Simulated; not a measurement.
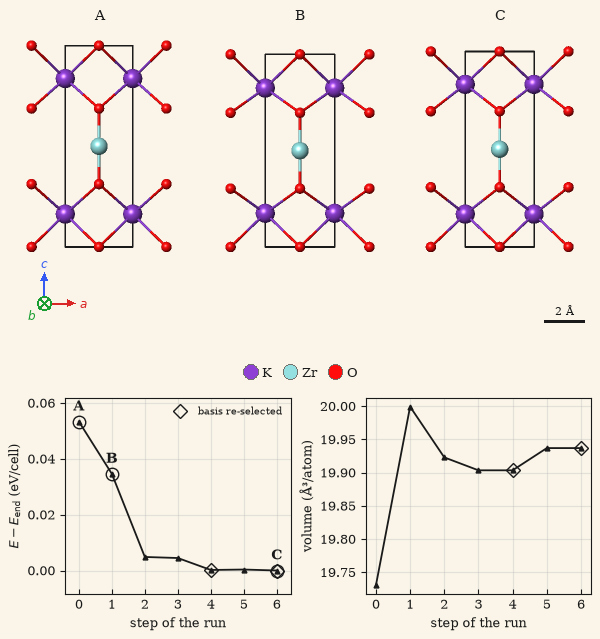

Frames of a relaxation of solid K2ZrO3 (a generated structure, set up in P4/mmm), marked on the history of the run. A ball-and-stick model of the cell of the calculation, seen along the b axis.

Method: DFT PBE, scalar-relativistic, plane waves, PAW. Settings: plane-wave cutoff 420 eV; k-point mesh 12 × 12 × 4; occupations gaussian; smearing width 0.1 eV; collinear spin; cell and atoms relaxed; force threshold 0.01 eV/Å; at most 80 steps.

Q: Describe the path.

A: The largest moves relative to the cell, 0.066 Å, are those of O atoms. Largest moves by element: O 0.066 Å, K 0.045 Å. Zr stays in place. The drawn cell changes as follows: a = b 3.410 → 3.479 Å (+2.0 %), c 10.181 → 9.883 Å (−2.9 %); the volume changes by +1.0 %. Near-neighbour distances that change, for instance: K–K 3.410 → 3.479 Å, Zr–Zr 3.410 → 3.479 Å, K–O 2.930 → 2.968 Å, K–O 2.848 → 2.811 Å. Among the angles between lasting bonds that change: K–O–K 115.7° → 122.2°, K–O–Zr 122.1° → 118.9°, K–O–K 73.6° → 76.5°. The space group stays P4/mmm (No. 123). After 4 accepted moves (6 points after the start) the energy has fallen by 53.3 meV per cell of the calculation. Largest force component: 0.39 eV/Å at the start, 0.0061 eV/Å at the end. The pressure goes from 0.55 to 0.01 GPa. At 2 points the geometry stayed and the basis and grid were re-selected for the new cell (energy shift of 4.3 meV per cell of the calculation at most each time). Cost: 6.8 min on 1 thread of Arm Neoverse V2, with other jobs on the host, peak memory 0.72 GiB. Energy changes below include the shifts from bases selected anew. From step 0 to 1: K atoms move most (0.11 Å), volume +1.4 %, energy −18.7 meV per cell of the calculation. From step 1 to 6: K atoms move most (0.07 Å), volume −0.3 %, energy −34.6 meV per cell of the calculation.
